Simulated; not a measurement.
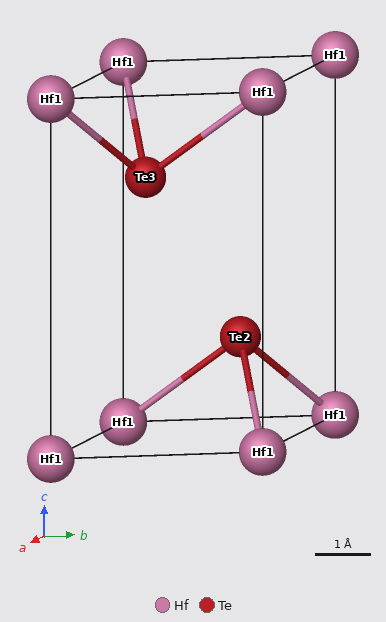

Figure 1. The structure as given in the input (ball-and-stick view of the cell of the calculation, seen slightly off an axis; atoms are numbered from 1 in the order of the input). Near neighbours in the crystal (not all of them lie inside the picture): Hf has 6 Te at 2.88 Å; Te has 3 Hf at 2.88 Å.

## What a change does: band-structure calculation on HfTe$_{2}$

System: HfTe$_{2}$ (P-3m1, 3 atoms in the cell).
Method of the first run: DFT, LDA, plane waves, PAW, no spin polarisation.

The structure was built on a prototype by a generator. The geometry comes from this level: r2scan-rvv10. Text and figures count atoms from 1; the logs count them from 0 in places.

The input, the first run:
```yaml
crystal:
  lattice:
    - [3.9743092698, 0.0, 0.0]
    - [-1.9871546349, 3.4418527902, 0.0]
    - [0.0, 0.0, 6.7600803416]
  atoms:
    - { symbol: Hf, position: [0.0, 0.0, 0.0] }
    - { symbol: Te, position: [0.3333333333, 0.6666666667, 0.2580951631] }
    - { symbol: Te, position: [0.6666666667, 0.3333333333, 0.7419048369] }
kpoints:
  mp_grid: { grid: [12, 12, 4] }
  band_path:
    path:
      - [0.0, 0.0, 0.0]
      - [0.5, 0.0, 0.0]
      - [0.3333333333, 0.3333333333, 0.0]
      - [0.0, 0.0, 0.5]
      - [0.5, 0.0, 0.5]
      - [0.3333333333, 0.3333333333, 0.5]
    npoints: 1
hamiltonian:
  xc: lda
scf:
  occupations: { method: fermi_dirac, width: 0.02 }
  n_extra_bands: 4
output:
  forces: true
  stress: true
  eigenvalues: true
```

Launched with:
```bash
dft run input.yaml --threads 4 --pin off --max-ram 7372MiB --backend cpu --events-out ev --progress --plain --runs-dir out
```

Hardware: 4 threads of Arm Neoverse V1, 24 GiB of memory available, shared host.

Output, shortened to warnings, some set-up lines, iterations and results (the first run):
```
Basis set: ecut = 420 eV, 1823 PW (Γ)
Symmetry: 12 space group operations
k-points: 69 of 576
Initial density: superposition of atomic densities (neutral atoms: chi_scale 0, normalization atom), corrected by the library's trained network
[...]
SCF iter   1: F=—  HF=-29133.610866 eV  |F-HF|=—  |Δ(HF+E_count)|=         —  Δρ=4.69e-3  dr2=1.83e-2  ethr=1.77e-3  ⟨swp⟩=6.3  Hψ=8838  notcnv=0
SCF iter   2: F=—  HF=-29133.608380 eV  |F-HF|=—  |Δ(HF+E_count)|=   2.49e-3  Δρ=1.69e-3  dr2=4.92e-3  ethr=3.15e-5  ⟨swp⟩=3.0  Hψ=5303  notcnv=0
SCF iter   3: F=—  HF=-29133.606812 eV  |F-HF|=—  |Δ(HF+E_count)|=   1.57e-3  Δρ=7.63e-4  dr2=1.64e-3  ethr=8.48e-6  ⟨swp⟩=2.9  Hψ=4614  notcnv=0
SCF iter   4: F=—  HF=-29133.606389 eV  |F-HF|=—  |Δ(HF+E_count)|=   4.23e-4  Δρ=2.59e-4  dr2=1.12e-4  ethr=2.82e-6  ⟨swp⟩=2.0  Hψ=3293  notcnv=0
SCF iter   5: F=—  HF=-29133.606354 eV  |F-HF|=—  |Δ(HF+E_count)|=   3.51e-5  Δρ=5.27e-5  dr2=3.11e-6  ethr=1.92e-7  ⟨swp⟩=2.0  Hψ=4205  notcnv=0
SCF iter   6: F=—  HF=-29133.606355 eV  |F-HF|=—  |Δ(HF+E_count)|=   1.02e-6  Δρ=1.30e-5  dr2=1.16e-7  ethr=5.36e-9  ⟨swp⟩=2.0  Hψ=4219  notcnv=0
SCF iter   7: F=-29133.606355 eV  HF=-29133.606355 eV  |F-HF|=2.34e-9  |Δ(HF+E_count)|=   1.13e-8  Δρ=1.95e-6  dr2=2.94e-9  ethr=1.72e-10  ⟨swp⟩=5.7  Hψ=8425  notcnv=0
SCF 1 converged in 7 iterations: F = -29133.606355 eV  dr2 = 2.94e-9
NSCF: frozen V_eff on 6 k-points
SCF converged after 7 iterations
Free energy (F): -29133.606355 eV
Harris-Foulkes:  -29133.606355 eV  (|F-HF|=2.34e-9)
Internal energy: -29133.605018 eV  (E = F + TS)
E sigma→0 (E₀):  -29133.605686 eV
Entropy (-TS):   -0.001337 eV (-0.446 meV/atom)
Fermi energy:    10.611959 eV
--- Per-component energies (eV) ---
  E_band       = -680.985484
  E_kinetic    = 784.480523
  E_local      = -10122.936698  (includes V_loc(G=0)·N_el)
  E_nonlocal   = -1842.129218
  E_hartree    = 5161.374764
  E_xc         = -544.137399
  E_vxc        = -474.953368  (∫ρ·V_xc dr)
  E_paw        = -15705.032969  (= ΣΔE_a)
  E_vpaw       = 651.808490  (= ΣTr[D̂ρ^β])
  E_aug_tail   = -0.000448  (compensation charges beyond the density's cutoff)
  E_ewald      = -6869.038138
  E_core_change = 3.814565  (= ΣΔE_core)
  E_smearing   = -0.001337  (= −TS)
  E_closure    = 0.000000  (closes the sum)
  Σ components = -29133.606355   (vs F -29133.606355, Δ=0.00e0)
--- Forces (eV/Å), atoms counted from 1 ---
  atom   1  Hf     0.00000000    -0.00000000     0.00000000
  atom   2  Te    -0.00000000    -0.00000000    -0.21275913
  atom   3  Te     0.00000000     0.00000000     0.21275913
  max |Σ_I F_I| component: 2.31e-18 eV/Å
--- Stress (GPa, compression-positive) ---
       -3.728346      -0.000000       0.000000
        0.000000      -3.728346       0.000000
        0.000000       0.000000      -2.970502
  P = ⅓ Tr σ = -3.4757 GPa (-34.757 kbar)
```

The second run used a changed input.

The two runs side by side:

```tsv
quantity	the first run	the second run
outcome	converged	converged
free energy per atom (eV)	−9711.2021	−9908.5576
energy per atom, smearing taken to zero (eV)	−9711.2019	−9908.5575
gap on the mesh (eV)	0.00	0.00
pressure (GPa)	−3.48	0.99
largest force (eV/Å)	0.213	0.026
SCF iterations	7	7
irreducible k-points	69	69
plane waves at Γ	1823	2371
wall time (shared host)	3.5 s	9.2 s
```

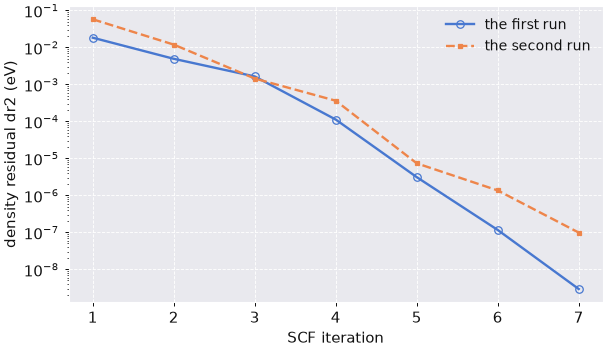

Figure 2. Convergence of the two runs: density residual dr2 against the SCF iteration. The first run takes 7 iterations in all, and the second run takes 7.

What was changed in the input?

The change (lines with − go, lines with + come):
```diff
-  xc: lda
+  xc: r2scan
```

The total energies belong to different methods, so their difference says nothing on which is more stable or more accurate. The pressure goes from −3.48 to 0.99 GPa. The largest force goes from 0.213 to 0.026 eV/Å. The functional changes from LDA to r2SCAN. The number of SCF iterations is the same. The default cutoff goes from 420 to 500 eV with the change. The plane waves at Γ go from 1823 to 2371. On the same kind of shared host the second run took about 2.6 times as long.

Output, shortened to warnings, some set-up lines, iterations and results (the second run):
```
Basis set: ecut = 500 eV, 2371 PW (Γ), exchange–correlation on 120×120×200 points (64 copies of the dense FFT grid, shifted against one another)
Symmetry: 12 space group operations
k-points: 69 of 576
Initial density: superposition of atomic densities (neutral atoms: chi_scale 0, normalization atom), corrected by the library's trained network
[...]
SCF iter   1: F=—  HF=-29725.660996 eV  |F-HF|=—  |Δ(HF+E_count)|=         —  Δρ=5.41e-3  dr2=5.76e-2  dr2_τ=3.98e-2  ethr=1.77e-3  ⟨swp⟩=6.3  Hψ=8893  notcnv=0
SCF iter   2: F=—  HF=-29725.670185 eV  |F-HF|=—  |Δ(HF+E_count)|=   9.19e-3  Δρ=2.72e-3  dr2=1.19e-2  dr2_τ=9.63e-4  ethr=9.93e-5  ⟨swp⟩=2.4  Hψ=5148  notcnv=0
SCF iter   3: F=—  HF=-29725.671844 eV  |F-HF|=—  |Δ(HF+E_count)|=   1.66e-3  Δρ=1.54e-3  dr2=1.44e-3  dr2_τ=3.17e-4  ethr=2.05e-5  ⟨swp⟩=3.0  Hψ=3710  notcnv=0
SCF iter   4: F=—  HF=-29725.672477 eV  |F-HF|=—  |Δ(HF+E_count)|=   6.33e-4  Δρ=7.22e-4  dr2=3.62e-4  dr2_τ=1.81e-5  ethr=2.48e-6  ⟨swp⟩=3.0  Hψ=4745  notcnv=0
SCF iter   5: F=—  HF=-29725.672663 eV  |F-HF|=—  |Δ(HF+E_count)|=   1.86e-4  Δρ=9.28e-5  dr2=7.35e-6  dr2_τ=9.31e-7  ethr=6.25e-7  ⟨swp⟩=2.0  Hψ=3306  notcnv=0
SCF iter   6: F=—  HF=-29725.672674 eV  |F-HF|=—  |Δ(HF+E_count)|=   1.09e-5  Δρ=3.85e-5  dr2=1.36e-6  dr2_τ=9.63e-8  ethr=1.27e-8  ⟨swp⟩=2.0  Hψ=4276  notcnv=0
SCF iter   7: F=-29725.672676 eV  HF=-29725.672676 eV  |F-HF|=3.15e-8  |Δ(HF+E_count)|=   1.37e-6  Δρ=7.67e-6  dr2=9.86e-8  dr2_τ=1.24e-8  ethr=1.72e-10  ⟨swp⟩=4.7  Hψ=11449  …
SCF 1 converged in 7 iterations: F = -29725.672676 eV  dr2 = 9.86e-8
NSCF: frozen V_eff on 6 k-points
SCF converged after 7 iterations
Free energy (F): -29725.672676 eV
Harris-Foulkes:  -29725.672676 eV  (|F-HF|=3.15e-8)
Internal energy: -29725.672127 eV  (E = F + TS)
E sigma→0 (E₀):  -29725.672401 eV
Entropy (-TS):   -0.000549 eV (-0.183 meV/atom)
Fermi energy:    10.950916 eV
--- Per-component energies (eV) ---
  E_band       = -707.487206
  E_kinetic    = 781.865353
  E_local      = -10092.351217  (includes V_loc(G=0)·N_el)
  E_nonlocal   = -1869.126815
  E_hartree    = 5159.508887
  E_xc         = -513.364746
  E_vxc        = -515.512309  (∫ρ·V_xc dr)
  E_paw        = -16324.056612  (= ΣΔE_a)
  E_vpaw       = 640.906778  (= ΣTr[D̂ρ^β])
  E_aug_tail   = -0.000072  (compensation charges beyond the density's cutoff)
  E_vtau       = 27.725370  (kinetic-family band-sum trace: ∫τ·v_τ [+ j·A + Jᵃ·Aᵃ] dr)
  E_ewald      = -6869.038138
  E_core_change = 0.891233  (= ΣΔE_core)
  E_smearing   = -0.000549  (= −TS)
  E_closure    = -0.000000  (closes the sum)
  Σ components = -29725.672676   (vs F -29725.672676, Δ=0.00e0)
--- Forces (eV/Å), atoms counted from 1 ---
  atom   1  Hf    -0.00000000    -0.00000000     0.00000000
  atom   2  Te    -0.00000000    -0.00000000    -0.02633499
  atom   3  Te     0.00000000     0.00000000     0.02633499
  max |Σ_I F_I| component: 6.94e-18 eV/Å
--- Stress (GPa, compression-positive) ---
        0.990350       0.000000       0.000000
        0.000000       0.990350       0.000000
        0.000000       0.000000       0.974592
  P = ⅓ Tr σ = 0.9851 GPa (9.851 kbar)
```

For both runs: Spin–orbit coupling is left out, which matters for Hf.
